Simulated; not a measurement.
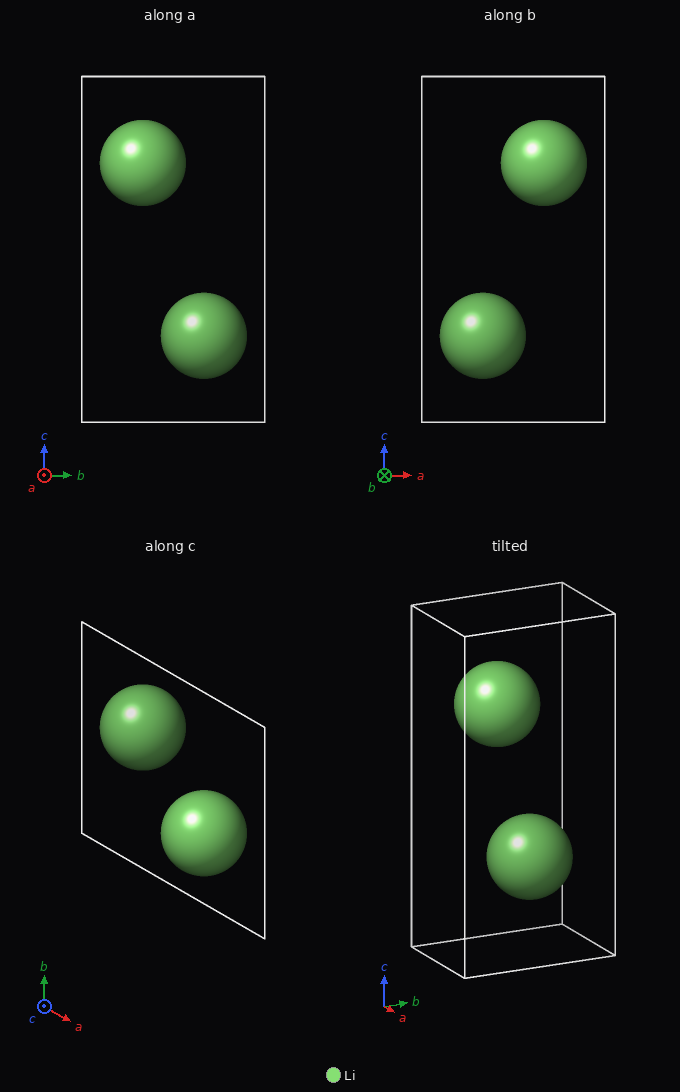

The image is a spheres-only drawing of a crystal, viewed along the a axis, along the b axis, along the c axis and slightly off an axis. The edges of the conventional unit cell are marked.

Lattice parameters: a = 3.054 Å, b = 3.054 Å, c = 4.995 Å, α = 90.00°, β = 90.00°, γ = 120.00°.

Q: Write down what is shown as a table of Wyckoff sites.

A: Space group P6_3/mmc (No. 194).
```tsv
atom	site	x	y	z
Li	2c	0.3333	0.6667	0.2500
```

Provenance: a structure type filled with this element by a generator (whether the element takes this form wasn't checked). Earlier steps of the study may have refined or changed the cell and positions. The program was used for an electronic-structure calculation on it.

Time and hardware: the run behind this (2 atoms in its input) took 3.6 s of wall time on one thread of Intel Xeon Platinum 8488C (Sapphire Rapids). The host was shared with other jobs. The program was a development build.
